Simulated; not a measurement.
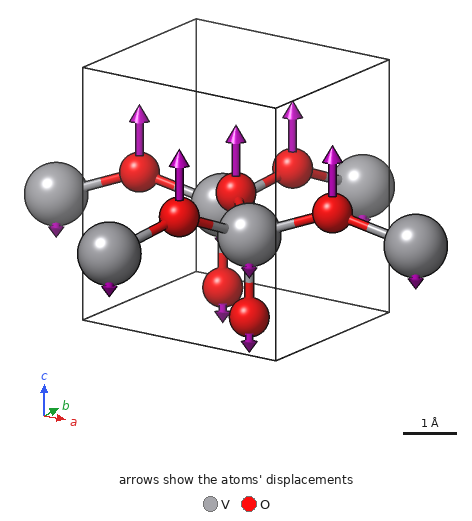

Normal modes of solid V₂O₅ (a generated structure), space group P6mm (No. 183), at the zone centre. The optical levels lie at 76, 105 (×2), 185, 229 (×2), 322 (×2), 354 (×2), 455, 542 (×2), 640 (×2), 901, 1016, 1034 cm⁻¹. One mode is drawn. The purple arrows are the displacements of the atoms (eigenvector over the root of the mass), of arbitrary overall length and sign. A ball-and-stick model of the cell of the calculation, seen slightly off an axis.

All numbers below come from an electronic-structure code, DFT PBE, scalar-relativistic, plane waves, PAW. Set-up: plane-wave cutoff 420 eV; k-point mesh 6 × 6 × 6; occupations fixed; no spin polarisation.

Frequencies are those without the non-analytic (LO–TO) term.

Which of these frequencies is the drawn mode's?

Answer. The level at 455 cm⁻¹. This is the A₁ mode, optical level 7 of 12, counted from below, infrared- and Raman-active by symmetry. The O (3c) sublattice moves against the O (2b) and V sublattices, along c; it mainly bends the O–V bonds; the kinetic energy is shared as O 81 %, V 19 %. Its infrared intensity is 2 (D/Å)²/amu.

The PBE phonon run behind this needed 26 min of wall time on one thread of Arm Neoverse V2, with a peak memory of 2 GiB. Command: `dft run input.yaml --threads 1 --pin off --max-ram 2560MiB --backend cpu --events-out ev --progress --plain --runs-dir out`. The host was shared, so the time is rough. The program was a development build.
